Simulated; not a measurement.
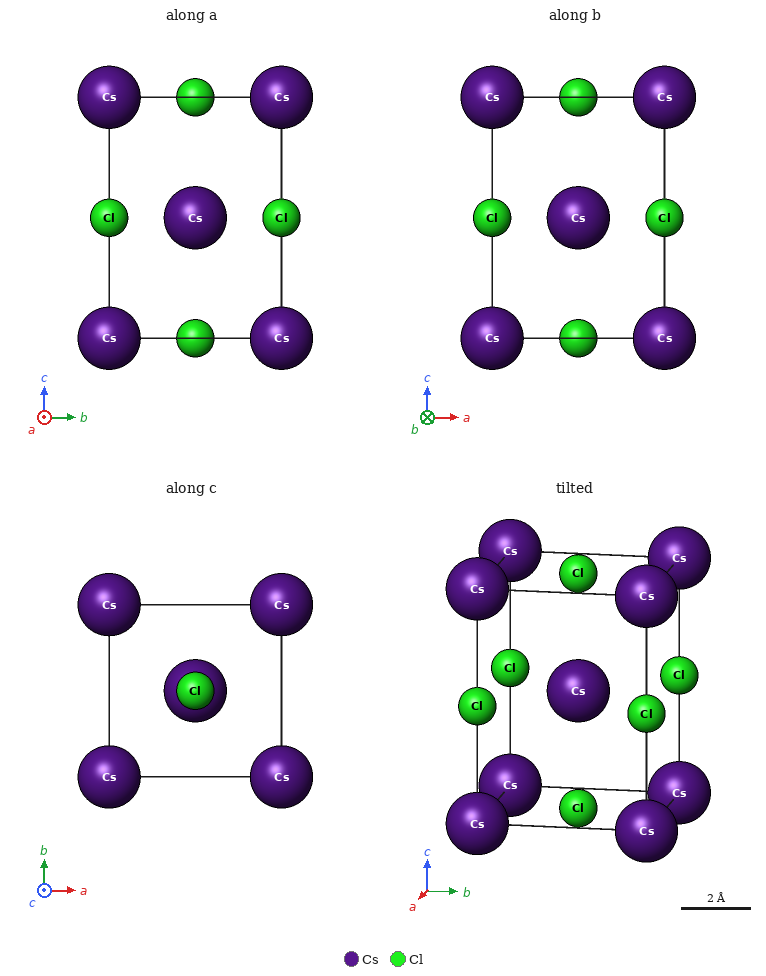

This spheres-only model is shown along the a axis, along the b axis, along the c axis and slightly off an axis. The frame is the conventional unit cell; atoms at its boundary are shown with their periodic copies.

Lattice parameters: a = 5.009 Å, b = 5.009 Å, c = 7.005 Å, α = 90.00°, β = 90.00°, γ = 90.00°. Put a along x and b in the xy plane.

Give the atomic positions as a POSCAR file.

Answer.
```
Cs Cl
1.0
     5.009    0.000    0.000
     0.000    5.009    0.000
     0.000    0.000    7.005
Cs Cl
2 2
Direct
  0.0000 0.0000 0.0000
  0.5000 0.5000 0.5000
  0.0000 0.0000 0.5000
  0.5000 0.5000 0.0000
```

The cell started as a structure type filled with these elements by a generator (whether the compound takes this form wasn't checked). The cell was then strained or its atoms displaced on purpose. A calculation with the program used it as input.

The PBE single point behind this (2 atoms in its input) took 0.55 s on 4 threads (processor not recorded). The command was `dft run input.yaml --threads 4 --pin off --max-ram 3686MiB --backend cpu --events-out ev --progress --plain --runs-dir out`. The program was a development build.
